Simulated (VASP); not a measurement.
Input of the run:

INCAR:
```
ENCUT = 500.000000
ENCUTGW = 150.000000
SIGMA = 0.010000
EDIFF = 1.00e-07
ALGO = EVGW0
GGA = PE
PREC = Accurate
PRECFOCK = Fast
ISMEAR = 0
ISTART = 1
NBANDS = 71
NELM = 120
NOMEGA = 64
NBANDSGW = 13
LASPH = .TRUE.
LCHARG = .FALSE.
LWAVE = .FALSE.
LREAL = .FALSE.
NELMGW = 3
ENCUTGWSOFT = 150
```

KPOINTS:
```
KPOINTS created by Atomic Simulation Environment
0
Gamma
6 6 6
0 0 0
```

POSCAR:
```
Li F
 1.0000000000000000
     0.0000000000000000    1.9948717404000000    1.9948717404000000
     2.0048460990999999    0.0000000000000000    1.9948717404000000
     2.0048460990999999    1.9948717404000000    0.0000000000000000
 Li  F
   1   1
Cartesian
  0.0000000000000000  0.0000000000000000  0.0000000000000000
  2.0048460990999999  1.9948717403999998  1.9948717403999998
```

Run as:
```bash
mpirun -np 1 vasp_std
```

System: LiF, space group I4/mmm (No. 139), 2 atoms in the cell, rocksalt type, uniaxial (x) strain +0.5%.

Level of theory: G0W0 (first step of an eigenvalue-self-consistent GW0 run) on PBE, plane waves, PAW, 6×6×6 k mesh, 500 eV cutoff, Gaussian smearing of 0.01 eV; code VASP 6.6.1.

What do the quasiparticle corrections do to the gap?

The gap on the mesh goes from 9.27 eV in PBE to 13.50 eV, an opening of 4.23 eV. The valence top moves by −2.59 eV and the conduction bottom by +1.64 eV. A rigid shift nearly does: within 3 eV of the edges the corrections spread by only 0.55 eV among the filled and 0.32 eV among the empty levels.

These values hold for 66 empty bands and a screening cutoff of 150 eV on this mesh, not for the basis limit.

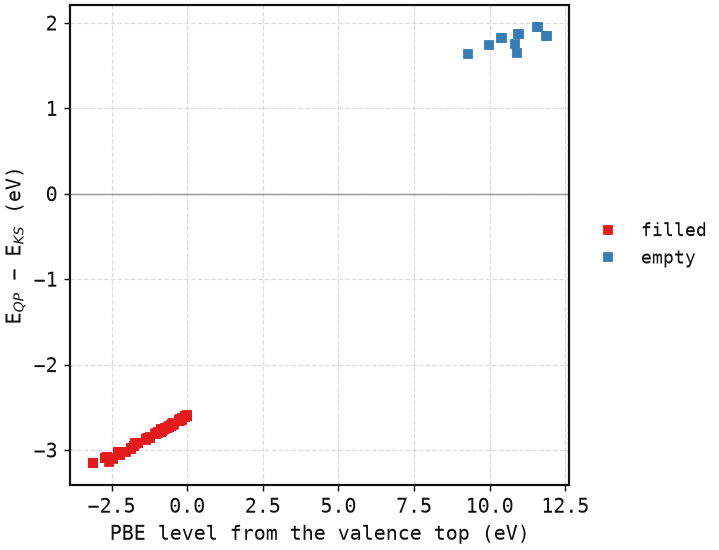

Quasiparticle corrections against the Kohn-Sham levels, at the k points for which they were computed.

Time and hardware: the VASP run behind this (2 atoms in its input) took 7.8 min (wall time) on one MPI rank of Intel Xeon Platinum 8488C. The host was shared with other jobs, which can slow a run.
